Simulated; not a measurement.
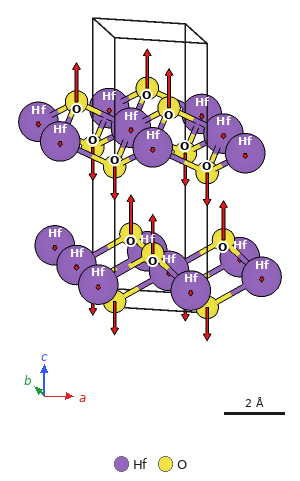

This is a relaxation of crystalline HfO2 (built on the SnS2-186 type type). The starting structure is drawn; red arrows show the displacements (the part carried along by the change of the cell is left out), 20 times their true length.

The picture is a ball-and-stick view of the cell of the calculation, seen slightly off an axis.

All numbers below come from DFT, r2SCAN+rVV10, plane waves, PAW.

Input
```yaml
crystal:
  lattice:
    - [3.2266358168, 0.0, 0.0]
    - [-1.6133179084, 2.7943485861, 0.0]
    - [0.0, 0.0, 9.186092862]
  atoms:
    - { symbol: Hf, position: [0.3333333333, 0.6666666667, 0.6245494118] }
    - { symbol: Hf, position: [0.6666666667, 0.3333333333, 0.1245494118] }
    - { symbol: O, position: [0.6666666667, 0.3333333333, 0.7296092949] }
    - { symbol: O, position: [0.3333333333, 0.6666666667, 0.2296092949] }
    - { symbol: O, position: [0.0, 0.0, 0.0208432933] }
    - { symbol: O, position: [0.0, 0.0, 0.5208432933] }
kpoints:
  mp_grid: { grid: [12, 12, 4] }
hamiltonian:
  xc: r2scan
  dispersion: rvv10
scf:
  occupations: { method: fermi_dirac, width: 0.03 }
relax:
  f_tol: 0.01
  cell: {}
  max_steps: 120
```

Launched with:
```bash
dft run input.yaml --threads 2 --pin off --max-ram 2211MiB --backend cpu --events-out ev --progress --plain --runs-dir out
```

Q: Atoms of which element are displaced furthest, and by how much?

A: Oxygen: up to 0.068 Å, against 0.010 Å for hafnium.

Q: What happened in the run?

A: The energy falls by 44.5 meV per cell of the calculation in 6 accepted moves (8 points after the start). Largest force component: 0.053 eV/Å at the start, 0.00029 eV/Å at the end. The pressure goes from 0.04 to 0.02 GPa. The line search rejected the trial step at point 3 of the run, counted from 0. The SCF was repeated once at an unchanged geometry on a basis and grid sized afresh for the cell, which shifted the energy by 3.2 meV per cell of the calculation at most. The largest moves relative to the cell, 0.068 Å, are those of O3 and O4. O4 goes along +c. Largest moves by element: O 0.068 Å, Hf 0.010 Å. The volume changes by −7.0 %, with a = b 3.227 → 3.245 Å (+0.6 %), c 9.186 → 8.453 Å (−8.0 %). Among the contacts that change: Hf1–Hf1 3.227 → 3.245 Å, Hf1–O3 2.098 → 2.108 Å. The space group stays P6_3mc (No. 186).

Timing: the r2SCAN+rVV10 relaxation behind this (6 atoms in its input) took 3.2 min (wall time) on 2 threads of Arm Neoverse V2, with a peak memory of 0.67 GiB. The host was shared, and the program was a development build.
